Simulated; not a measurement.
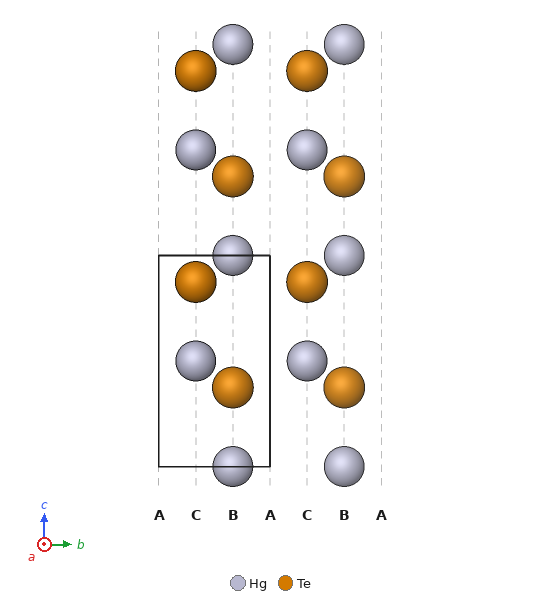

Projection along an edge of the hexagonal mesh, stacking direction c upwards. The dashed lines mark the three columns A (0, 0), B (1/3, 2/3) and C (2/3, 1/3). The sequence starts with the first layer at or above the cell's origin.

System HgTe; source of the atomic positions: the geometry relaxed with DFT, PBE, plane waves, PAW; the starting structure was generated, so it need not be a known form of this composition.

> Read off the stacking sequence over one period.

Hg(B) – Te(B) – Hg(C) – Te(C) (four layers in 7.71 Å).

> How are the Te layers alone stacked?

Te layers alone: BC, the hexagonal close-packed type.

> Which positions between or in the Te layers do the other atoms fill?

Hg: two tetrahedral sites (per hexagonal cell).

> What short polytype symbol fits?

Polytype symbol 2H, the symbol of a tetrahedral polytype (number of double layers in the repeat and lattice).

Heights of the layers:

| layer | atoms (column) | height (Å) | to next (Å) |
| --- | --- | --- | --- |
| 1 | Hg(B) | 0.00 | 2.89 |
| 2 | Te(B) | 2.89 | 0.97 |
| 3 | Hg(C) | 3.86 | 2.89 |
| 4 | Te(C) | 6.74 | 0.97 |

Time and hardware: the PBE relaxation behind this (4 atoms in its input) needed 34 s of wall time on 2 threads of Arm Neoverse V1. Command: `dft run input.yaml --threads 2 --pin off --max-ram 2211MiB --backend cpu --events-out ev --progress --plain --runs-dir out`. The host was shared with other jobs. The program was a development build.
